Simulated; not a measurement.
```
CELL_PARAMETERS angstrom
2.71594 -2.71594 5.87058
2.71594 -2.71594 -5.87058
5.43187 5.43187 0.00000
ATOMIC_POSITIONS crystal
Nb 0.50000 0.00000 0.25000
Nb 0.00000 0.50000 0.75000
Nb 0.00000 0.00000 0.50000
Nb 0.50000 0.50000 0.00000
La 0.00000 0.50000 0.25000
La 0.50000 0.00000 0.75000
La 0.50000 0.50000 0.50000
La 0.00000 0.00000 0.00000
O 0.78694 0.11695 0.20619
O 0.28694 0.61695 0.70619
O 0.38305 0.71306 0.29381
O 0.88305 0.21306 0.79381
O 0.62880 0.45882 0.20195
O 0.12880 0.95882 0.70195
O 0.04118 0.87120 0.29805
O 0.54118 0.37120 0.79805
O 0.21306 0.38305 0.04381
O 0.71306 0.88305 0.54381
O 0.11695 0.28694 0.45619
O 0.61695 0.78694 0.95619
O 0.37120 0.04118 0.04805
O 0.87120 0.54118 0.54805
O 0.45882 0.12880 0.45195
O 0.95882 0.62880 0.95195
```

Space group I4₁/a; a generated structure, not necessarily the stable one.

Method: DFT PBE, scalar-relativistic, plane waves, PAW.

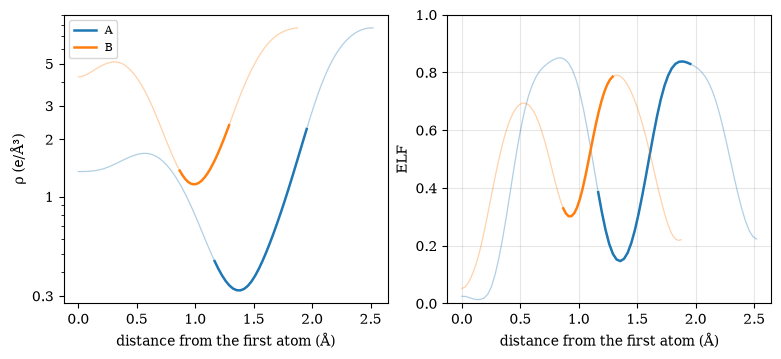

LaNbO4. Valence pseudo-density and electron localisation function along straight lines between neighbouring atoms. Thin, pale parts lie inside the atomic spheres.

Core electrons are frozen (PAW), and the valence fields are smoothed inside the atomic spheres.

> Which curve belongs to which contact (La–O and Nb–O)? The first atom named is at distance zero.

Curve A: La–O (2.52 Å): ρ at the midpoint is about 0.36 e/Å³, with its minimum of 0.32 e/Å³ about 1.4 Å from La; the ELF is about 0.20 at the midpoint (a largely ionic contact). Curve B: Nb–O (1.88 Å): ρ is about 1.2 e/Å³ halfway; the ELF peaks at about 0.80 in the valence shell of O, 0.6 Å from its nucleus, and drops to about 0.30 between the two atoms.

The PBE single point behind this (24 atoms in its input) took 3.4 s of wall time on 8 threads of Intel Xeon Platinum 8375C (Ice Lake). The command was `dft run input.yaml --threads 8 --pin off --max-ram 14336MiB --backend cpu --events-out ev --progress --plain --runs-dir out`. The host was shared, and the program was a development build.
